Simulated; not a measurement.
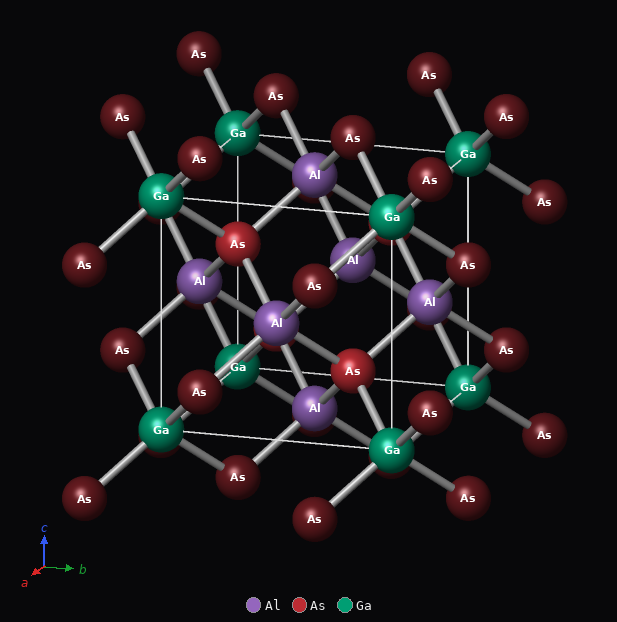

Figure: ball-and-stick view slightly off an axis. Atoms at the boundary of the conventional unit cell (the box) are drawn once for each face, edge or corner they touch. Atoms outside the box are added where they are bonded to one inside, in fainter colours.

Al$_{3}$GaAs$_{4}$, space group P-43m (No. 215), a = 5.676 Å, b = 5.676 Å, c = 5.676 Å, α = 90.00°, β = 90.00°, γ = 90.00°. Provenance: a structure type filled with these elements by a generator (whether the compound takes this form wasn't checked). Earlier steps of the study, as a rule a relaxation of our own, may have changed the cell and positions, so they can lie some per cent off the listed ones. It went into a calculation with the program.

This one geometry was computed with an electronic-structure code (DFT, plane waves, PAW) at five levels of theory: PBE0, r2SCAN, HSE06, PBE and PBE with spin-orbit coupling. It was relaxed beforehand with r2SCAN.

### Which level gives the highest pressure at this volume, and what does that say about its equilibrium volume?

Highest: PBE (2.1 GPa) and PBE with spin-orbit coupling (2.1 GPa), which points to the largest equilibrium volume. Lowest, with the smallest volume: PBE0 (0.1 GPa), r2SCAN (0.0 GPa) and HSE06 (0.3 GPa). Levels within 0.5 GPa of each other can't be told apart.

### How does the band gap change with the level of theory?

PBE with spin-orbit coupling: a gap of 1.03 eV, indirect; PBE: a gap of 1.13 eV, indirect; r2SCAN: a gap of 1.52 eV, indirect; HSE06: a gap of 1.90 eV, indirect; PBE0: a gap of 2.51 eV, indirect.

### Collect the results in a table.

| level | cutoff (eV) | k-mesh of the run's cell | gap (eV) | pressure (GPa) |
| --- | --- | --- | --- | --- |
| PBE0 | 420 | 4×4×4 | 2.51 | 0.1 |
| r2SCAN | 500 | 4×4×4 | 1.52 | 0.0 |
| HSE06 | 420 | 4×4×4 | 1.90 | 0.3 |
| PBE | 420 | 4×4×4 | 1.13 | 2.1 |
| PBE with spin-orbit coupling | 420 | 4×4×4 | 1.03 | 2.1 |

Gaps are taken on the k-mesh, the band path or extra points of each run.

Run times: 5 timed runs behind this (inputs of 8 atoms) took 7 s to 2.4 min of wall time each (median 29 s), on 4 threads of Arm Neoverse V1. Of these: r2SCAN single point, 7 s; PBE band structure, 9.8 s; PBE0 single point, 2.3 min; HSE06 single point, 2.4 min. Launch command: `dft run input.yaml --threads 4 --pin off --max-ram 6451MiB --backend cpu --events-out ev --progress --plain --runs-dir out`. The times give a sense of scale, and aren't a controlled comparison. The hosts were shared, so the times are rough. The program was a development build.
